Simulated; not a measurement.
Run report: Ge, molecular dynamics (part 1 of 2)

The run: molecular dynamics of Ge (P6₃/mmc, 16 atoms in the cell). Method and program: DFT, PBE, plane waves, PAW, no spin polarisation.

The structure was built on a prototype by a generator. The geometry comes from this level: r2SCAN. It belongs to a series of runs on one base structure; here: NVT, Nosé–Hoover thermostat at 450 K.

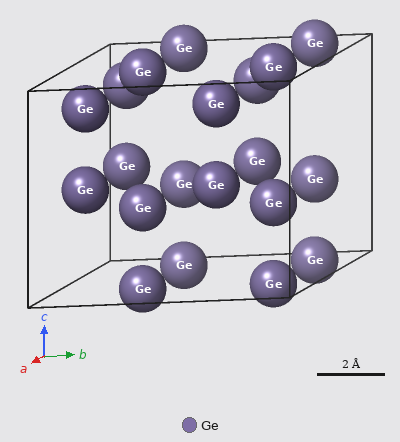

Fig. 1: The starting structure (spheres-only view of the cell of the calculation, seen slightly off an axis). An atom can appear more than once, as a periodic image.

**Input**
```yaml
crystal:
  lattice:
    - [7.9952304218, -1.0e-10, 0.0]
    - [-3.9976152109, 6.9240726545, 0.0]
    - [0.0, 0.0, 6.5928195187]
  atoms:
    - { symbol: Ge, position: [0.1666666667, 0.3333333333, 0.000369599] }
    - { symbol: Ge, position: [0.3333333333, 0.1666666667, 0.500369599] }
    - { symbol: Ge, position: [0.1666666667, 0.3333333333, 0.374630401] }
    - { symbol: Ge, position: [0.3333333333, 0.1666666667, 0.874630401] }
    - { symbol: Ge, position: [0.1666666667, 0.8333333333, 0.000369599] }
    - { symbol: Ge, position: [0.3333333333, 0.6666666667, 0.500369599] }
    - { symbol: Ge, position: [0.1666666667, 0.8333333333, 0.374630401] }
    - { symbol: Ge, position: [0.3333333333, 0.6666666667, 0.874630401] }
    - { symbol: Ge, position: [0.6666666667, 0.3333333333, 0.000369599] }
    - { symbol: Ge, position: [0.8333333333, 0.1666666667, 0.500369599] }
    - { symbol: Ge, position: [0.6666666667, 0.3333333333, 0.374630401] }
    - { symbol: Ge, position: [0.8333333333, 0.1666666667, 0.874630401] }
    - { symbol: Ge, position: [0.6666666667, 0.8333333333, 0.000369599] }
    - { symbol: Ge, position: [0.8333333333, 0.6666666667, 0.500369599] }
    - { symbol: Ge, position: [0.6666666667, 0.8333333333, 0.374630401] }
    - { symbol: Ge, position: [0.8333333333, 0.6666666667, 0.874630401] }
kpoints:
  mp_grid: { grid: [3, 3, 2] }
hamiltonian:
  xc: pbe
scf:
  occupations: { method: fermi_dirac, width: 0.039 }
md:
  ensemble: nvt_nose_hoover
  temperature: 450
  timestep: 1.0
  n_steps: 20
  initial_velocities: maxwell_boltzmann
  seed: 3869
```

Run on 4 threads of Arm Neoverse N1, 98 GiB of memory available, shared host.

Run as:
```bash
dft run input.yaml --threads 4 --pin off --max-ram 3686MiB --backend cpu --events-out ev --progress --plain --runs-dir out
```

**What the program printed**
```
Warning: md: disabling space-group detection — thermal motion breaks the input geometry's symmetry, so no spatial operation reduces the k-mesh or symmetrises the density; time reversal is kept, so that k and −k are solved as one point where they differ and the mesh holds both, and exact exchange and, on two spinor components, a DFT+U term hold to it where the run has them: on two components no moment then forms, and a state that bears one, which a typed moment (crystal.atoms[].spin; refused beside efield: under a hybrid functional) reaches, can lie lower, under hf by electronvolts; crystal.symmetry.detect: false (a key that needs symmetry detection or time reversal refuses this as the deck is read) with time_reversal: false beside it drops time reversal too
Engine: dft, aarch64-unknown-linux-gnu
Pseudopotentials: kind: paw
Pseudopotential: Ge, paw, valence charge 14, recommended cutoff 420 eV (normal), Ge.paw
Functional definition: PBE
  parameter kappa = 0.804
  parameter beta = 0.06672455060314922
  exchange = pbe_x(kappa = kappa, mu = beta*pi^2/3)
  correlation = pbe_c(beta = beta)
Crystal: 16 atoms, lattice volume = 364.976 Å³
Basis set: ecut = 420 eV, 7133 PW (Γ), exchange–correlation on 108×108×90 points (8 copies of the dense FFT grid, shifted against one another)
Bands: 135, of which v1, the nominal top of the filled ones, is band 112 counted from 1 (111 counted from 0)
Symmetry: 1 space group operations
k-points: 10 of 18 (time reversal used)
Non-local potential: Ge, projectors of the file, l = 0: 2, l = 1: 2, l = 2: 3, l = 3: 1
PAW form: soft (Blöchl's): semilocal exchange-correlation on the pseudo side does not see the compensation charge
PAW one-centre angular grid: Ge, 590 points (default); XC on 64 Gauss nodes
Initial density: superposition of atomic densities (neutral atoms: chi_scale 0, normalization atom), corrected by the library's trained network
Initial wavefunctions: pseudopotential atomic-orbital guess
Functional: x = pbe(κ = 0.804, μ = 0.2195149727645171), c = pbe(β = 0.06672455060314922)
SCF iter   1: F=—  HF=-68719.284612 eV  |F-HF|=—  |Δ(HF+E_count)|=         —  Δρ=1.35e-3  dr2=5.88e-3  ethr=1.77e-3  ⟨swp⟩=5.9  Hψ=4588  notcnv=0  defer=14
preconditioner: auto → Resta (q_TF=auto, 2.515 Å⁻¹)  ε∞=2.7  [insulator: Δε(μ)=0.105 eV  Ē_g=22.460 eV  σ=0.039 eV  W_gap=0.57  n_scr=94 (ndim 8)  ℏωp=29.1 eV  f_vac=0.072  D(μ)=1.41/eV (n_scr^D=0)  ε∞_Penn≈2.7]
SCF iter   2: F=—  HF=-68719.278536 eV  |F-HF|=—  |Δ(HF+E_count)|=   6.08e-3  Δρ=1.07e-3  dr2=2.61e-3  ethr=2.62e-6  ⟨swp⟩=2.0  Hψ=2618  notcnv=0  defer=47
SCF iter   3: F=—  HF=-68719.278374 eV  |F-HF|=—  |Δ(HF+E_count)|=   1.62e-4  Δρ=4.97e-4  dr2=7.37e-4  ethr=1.17e-6  ⟨swp⟩=2.0  Hψ=2306  notcnv=0  defer=47
SCF iter   4: F=—  HF=-68719.278808 eV  |F-HF|=—  |Δ(HF+E_count)|=   4.34e-4  Δρ=1.88e-4  dr2=1.27e-4  ethr=3.29e-7  ⟨swp⟩=2.0  Hψ=1528  notcnv=0  defer=47
SCF iter   5: F=—  HF=-68719.278784 eV  |F-HF|=—  |Δ(HF+E_count)|=   2.37e-5  Δρ=7.61e-5  dr2=1.36e-5  ethr=5.69e-8  ⟨swp⟩=2.5  Hψ=2347  notcnv=0  defer=47
SCF iter   6: F=—  HF=-68719.278398 eV  |F-HF|=—  |Δ(HF+E_count)|=   3.86e-4  Δρ=4.86e-6  dr2=1.03e-7  ethr=6.09e-9  ⟨swp⟩=2.0  Hψ=2329  notcnv=0  defer=47
SCF iter   7: F=—  HF=-68719.278398 eV  |F-HF|=—  |Δ(HF+E_count)|=   1.84e-8  Δρ=1.59e-6  dr2=1.38e-8  ethr=7.14e-12  ⟨swp⟩=4.1  Hψ=4755  notcnv=0
SCF iter   8: F=-68719.278398 eV  HF=-68719.278398 eV  |F-HF|=9.60e-10  |Δ(HF+E_count)|=   7.32e-9  Δρ=5.14e-7  dr2=8.18e-10  ethr=6.14e-12  ⟨swp⟩=4.0  Hψ=3810  notcnv=0
SCF 1 converged in 8 iterations: F = -68719.278398 eV  dr2 = 8.18e-10
  greatest PAW one-centre occupation: 0.998 electrons in one spin orbital (limit 2), on the Ge atom at site 12 (counted from 0), in its partial waves of l = 2
md step     0: t =     0.00 fs  T =   450.0 K  F+E_penalty+E_count = -68719.27839777 eV  E_kin = 0.872505 eV  conserved = -68718.40589278 eV  (8 SCF iters)
Initial density: handed on by an earlier stage of this run
Initial wavefunctions: those handed on with the density
iter 1 solved again at ethr=1.31e-7 eV; its pass at ethr=3.10e-3 eV (dr2=2.93e-4 eV) is discarded
SCF iter   1: F=—  HF=-68719.277425 eV  |F-HF|=—  |Δ(HF+E_count)|=         —  Δρ=3.21e-4  dr2=1.91e-4  ethr=1.31e-7  ⟨swp⟩=4.5  Hψ=6605  notcnv=0
preconditioner: auto → Resta (q_TF=auto, 2.515 Å⁻¹)  ε∞=2.7  [insulator: Δε(μ)=0.101 eV  Ē_g=22.457 eV  σ=0.039 eV  W_gap=0.56  n_scr=94 (ndim 8)  ℏωp=29.1 eV  f_vac=0.069  D(μ)=1.36/eV (n_scr^D=0)  ε∞_Penn≈2.7]
SCF iter   2: F=—  HF=-68719.277410 eV  |F-HF|=—  |Δ(HF+E_count)|=   1.54e-5  Δρ=1.69e-4  dr2=4.54e-5  ethr=8.53e-8  ⟨swp⟩=2.0  Hψ=1449  notcnv=0
SCF iter   3: F=—  HF=-68719.276934 eV  |F-HF|=—  |Δ(HF+E_count)|=   4.76e-4  Δρ=2.82e-5  dr2=3.43e-6  ethr=2.03e-8  ⟨swp⟩=3.0  Hψ=2506  notcnv=0
SCF iter   4: F=—  HF=-68719.277019 eV  |F-HF|=—  |Δ(HF+E_count)|=   8.57e-5  Δρ=8.05e-6  dr2=3.20e-7  ethr=1.53e-9  ⟨swp⟩=2.0  Hψ=2472  notcnv=0
SCF iter   5: F=—  HF=-68719.277019 eV  |F-HF|=—  |Δ(HF+E_count)|=   2.42e-8  Δρ=2.65e-6  dr2=2.76e-8  ethr=1.43e-10  ⟨swp⟩=2.0  Hψ=2471  notcnv=0
SCF iter   6: F=-68719.277019 eV  HF=-68719.277019 eV  |F-HF|=2.91e-9  |Δ(HF+E_count)|=   2.34e-8  Δρ=9.88e-7  dr2=3.93e-9  ethr=7.14e-12  ⟨swp⟩=4.0  Hψ=3899  notcnv=0
SCF 2 converged in 6 iterations: F = -68719.277019 eV  dr2 = 3.93e-9
  greatest PAW one-centre occupation: 0.998 electrons in one spin orbital (limit 2), on the Ge atom at site 14 (counted from 0), in its partial waves of l = 2
md step     1: t =     1.00 fs  T =   449.3 K  F+E_penalty+E_count = -68719.27701941 eV  E_kin = 0.871126 eV  conserved = -68718.40589311 eV  (6 SCF iters)
[... from here on the SCF iterations and repeated set-up lines of each step are left out, up to the last step ...]
SCF 3 converged in 6 iterations: F = -68719.273005 eV  dr2 = 4.16e-9
md step     2: t =     2.00 fs  T =   447.2 K  F+E_penalty+E_count = -68719.27300512 eV  E_kin = 0.867113 eV  conserved = -68718.40589226 eV  (6 SCF iters)
SCF 4 converged in 7 iterations: F = -68719.266376 eV  dr2 = 5.70e-9
md step     3: t =     3.00 fs  T =   443.8 K  F+E_penalty+E_count = -68719.26637554 eV  E_kin = 0.860487 eV  conserved = -68718.40588997 eV  (7 SCF iters)
SCF 5 converged in 7 iterations: F = -68719.257173 eV  dr2 = 5.59e-9
md step     4: t =     4.00 fs  T =   439.1 K  F+E_penalty+E_count = -68719.25717281 eV  E_kin = 0.851292 eV  conserved = -68718.40588619 eV  (7 SCF iters)
SCF 6 converged in 3 iterations: F = -68719.245461 eV  dr2 = 2.73e-9
md step     5: t =     5.00 fs  T =   433.0 K  F+E_penalty+E_count = -68719.24546120 eV  E_kin = 0.839594 eV  conserved = -68718.40588112 eV  (3 SCF iters)
SCF 7 converged in 3 iterations: F = -68719.231327 eV  dr2 = 6.37e-9
md step     6: t =     6.00 fs  T =   425.7 K  F+E_penalty+E_count = -68719.23132746 eV  E_kin = 0.825481 eV  conserved = -68718.40587473 eV  (3 SCF iters)
SCF 8 converged in 2 iterations: F = -68719.214881 eV  dr2 = 1.25e-8
md step     7: t =     7.00 fs  T =   417.3 K  F+E_penalty+E_count = -68719.21488067 eV  E_kin = 0.809065 eV  conserved = -68718.40586686 eV  (2 SCF iters)
SCF 9 converged in 3 iterations: F = -68719.196252 eV  dr2 = 5.17e-9
md step     8: t =     8.00 fs  T =   407.7 K  F+E_penalty+E_count = -68719.19625171 eV  E_kin = 0.790479 eV  conserved = -68718.40585752 eV  (3 SCF iters)
SCF 10 converged in 2 iterations: F = -68719.175592 eV  dr2 = 9.82e-9
md step     9: t =     9.00 fs  T =   397.1 K  F+E_penalty+E_count = -68719.17559228 eV  E_kin = 0.769878 eV  conserved = -68718.40584683 eV  (2 SCF iters)
SCF 11 converged in 7 iterations: F = -68719.153074 eV  dr2 = 5.03e-9
md step    10: t =    10.00 fs  T =   385.5 K  F+E_penalty+E_count = -68719.15307363 eV  E_kin = 0.747436 eV  conserved = -68718.40583504 eV  (7 SCF iters)
SCF 12 converged in 3 iterations: F = -68719.128885 eV  dr2 = 1.08e-8
md step    11: t =    11.00 fs  T =   373.1 K  F+E_penalty+E_count = -68719.12888507 eV  E_kin = 0.723344 eV  conserved = -68718.40582235 eV  (3 SCF iters)
SCF 13 converged in 3 iterations: F = -68719.103232 eV  dr2 = 7.91e-9
md step    12: t =    12.00 fs  T =   359.9 K  F+E_penalty+E_count = -68719.10323218 eV  E_kin = 0.697810 eV  conserved = -68718.40580887 eV  (3 SCF iters)
SCF 14 converged in 2 iterations: F = -68719.076335 eV  dr2 = 4.68e-9
md step    13: t =    13.00 fs  T =   346.1 K  F+E_penalty+E_count = -68719.07633489 eV  E_kin = 0.671056 eV  conserved = -68718.40579461 eV  (2 SCF iters)
SCF 15 converged in 2 iterations: F = -68719.048425 eV  dr2 = 1.30e-8
md step    14: t =    14.00 fs  T =   331.8 K  F+E_penalty+E_count = -68719.04842532 eV  E_kin = 0.643316 eV  conserved = -68718.40577956 eV  (2 SCF iters)
SCF 16 converged in 3 iterations: F = -68719.019746 eV  dr2 = 2.52e-9
md step    15: t =    15.00 fs  T =   317.1 K  F+E_penalty+E_count = -68719.01974551 eV  E_kin = 0.614832 eV  conserved = -68718.40576389 eV  (3 SCF iters)
SCF 17 converged in 2 iterations: F = -68718.990545 eV  dr2 = 8.73e-9
md step    16: t =    16.00 fs  T =   302.2 K  F+E_penalty+E_count = -68718.99054496 eV  E_kin = 0.585856 eV  conserved = -68718.40574782 eV  (2 SCF iters)
SCF 18 converged in 3 iterations: F = -68718.961078 eV  dr2 = 6.46e-9
md step    17: t =    17.00 fs  T =   287.1 K  F+E_penalty+E_count = -68718.96107805 eV  E_kin = 0.556642 eV  conserved = -68718.40573161 eV  (3 SCF iters)
SCF 19 converged in 2 iterations: F = -68718.931601 eV  dr2 = 8.20e-9
md step    18: t =    18.00 fs  T =   272.0 K  F+E_penalty+E_count = -68718.93160136 eV  E_kin = 0.527445 eV  conserved = -68718.40571559 eV  (2 SCF iters)
SCF 20 converged in 2 iterations: F = -68718.902371 eV  dr2 = 7.18e-9
md step    19: t =    19.00 fs  T =   257.1 K  F+E_penalty+E_count = -68718.90237098 eV  E_kin = 0.498521 eV  conserved = -68718.40569993 eV  (2 SCF iters)
iter 1 solved again at ethr=7.65e-8 eV; its pass at ethr=3.10e-3 eV (dr2=1.71e-4 eV) is discarded
SCF iter   1: F=—  HF=-68718.873543 eV  |F-HF|=—  |Δ(HF+E_count)|=         —  Δρ=2.40e-4  dr2=1.06e-4  ethr=7.65e-8  ⟨swp⟩=3.0  Hψ=5960  notcnv=0
preconditioner: auto → Kerker (q_TF=auto, 2.515 Å⁻¹)  [metal: Δε(μ)=0.034 eV  Ē_g=22.451 eV  σ=0.039 eV  W_gap=0.21  n_scr=94 (ndim 8)  ℏωp=29.1 eV  f_vac=0.069  D(μ)=1.49/eV (n_scr^D=0)]
SCF iter   2: F=—  HF=-68718.873541 eV  |F-HF|=—  |Δ(HF+E_count)|=   1.73e-6  Δρ=1.36e-4  dr2=4.72e-5  ethr=4.75e-8  ⟨swp⟩=1.0  Hψ=1350  notcnv=0
SCF iter   3: F=—  HF=-68718.873554 eV  |F-HF|=—  |Δ(HF+E_count)|=   1.25e-5  Δρ=2.09e-5  dr2=5.12e-6  ethr=2.11e-8  ⟨swp⟩=2.2  Hψ=1655  notcnv=0
SCF iter   4: F=—  HF=-68718.873640 eV  |F-HF|=—  |Δ(HF+E_count)|=   8.67e-5  Δρ=1.25e-5  dr2=1.96e-6  ethr=2.28e-9  ⟨swp⟩=2.0  Hψ=2459  notcnv=0
SCF iter   5: F=—  HF=-68718.873640 eV  |F-HF|=—  |Δ(HF+E_count)|=   5.71e-7  Δρ=6.42e-6  dr2=7.25e-7  ethr=8.76e-10  ⟨swp⟩=2.0  Hψ=2394  notcnv=0
SCF iter   6: F=—  HF=-68718.873640 eV  |F-HF|=—  |Δ(HF+E_count)|=   9.24e-8  Δρ=2.41e-6  dr2=3.72e-8  ethr=3.24e-10  ⟨swp⟩=2.0  Hψ=1573  notcnv=0
SCF iter   7: F=-68718.873640 eV  HF=-68718.873640 eV  |F-HF|=4.07e-10  |Δ(HF+E_count)|=   1.06e-8  Δρ=9.27e-7  dr2=3.98e-9  ethr=7.14e-12  ⟨swp⟩=4.0  Hψ=3951  notcnv=0
SCF 21 converged in 7 iterations: F = -68718.873640 eV  dr2 = 3.98e-9
md step    20: t =    20.00 fs  T =   242.5 K  F+E_penalty+E_count = -68718.87363967 eV  E_kin = 0.470121 eV  conserved = -68718.40568452 eV  (7 SCF iters)
```

The PBE dynamics run behind this (16 atoms in its input) took 5.7 min on 4 threads of Arm Neoverse N1. The machine was shared, so the time is rough. The program was a development build.
